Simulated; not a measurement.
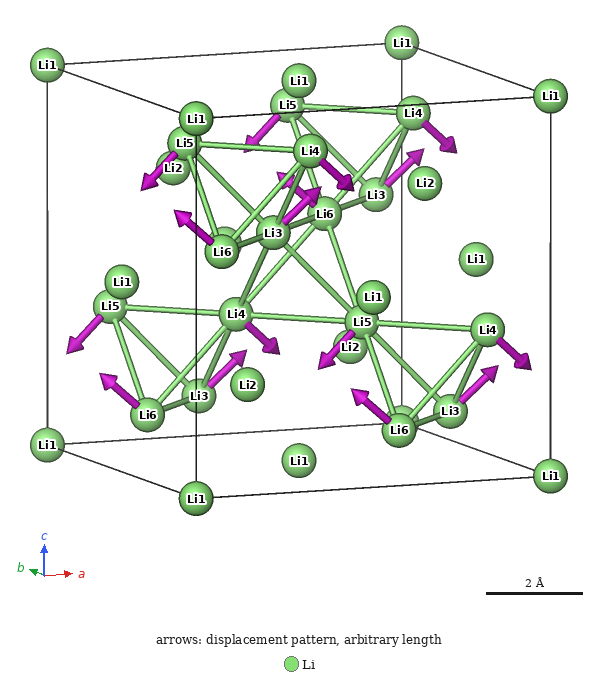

Phonons of crystalline Li (a generated structure), space group Fd-3m (No. 227), at the zone centre. The optical levels lie at 105i (×3), 186 (×3), 198 (×3), 266 (×2), 331 (×3), 453 cm⁻¹. One mode is drawn. Displacements are drawn as purple arrows; their common scale and sign are arbitrary. Style: ball-and-stick. Shown: the conventional cell (4 times the calculation's cell), slightly off an axis. Lengths and directions refer to the drawn axes.

Theory: DFT PBE, scalar-relativistic, plane waves, PAW. Settings: plane-wave cutoff 420 eV; k-point mesh 10 × 10 × 10; occupations fermi dirac; smearing width 0.15 eV; no spin polarisation.

The frequencies depend somewhat on the k-mesh and the smearing.

Which of these frequencies is the drawn mode's?

The level at 266 cm⁻¹. This is the E_u mode (doubly degenerate; one member of the set is drawn), optical level 4 of 6, counted from below (1 lower level is imaginary, so the structure is unstable), silent by symmetry (neither infrared- nor Raman-active). The Li (8a) atoms stay at rest; atoms of one kind move against one another, with no net shift of their sublattice.

Timing: the PBE phonon run behind this needed 1.8 min on one thread of Arm Neoverse V2, with a peak memory of 1.9 GiB. The command was `dft run input.yaml --threads 1 --pin off --max-ram 2560MiB --backend cpu --events-out ev --progress --plain --runs-dir out`. The host was shared, and the program was a development build.
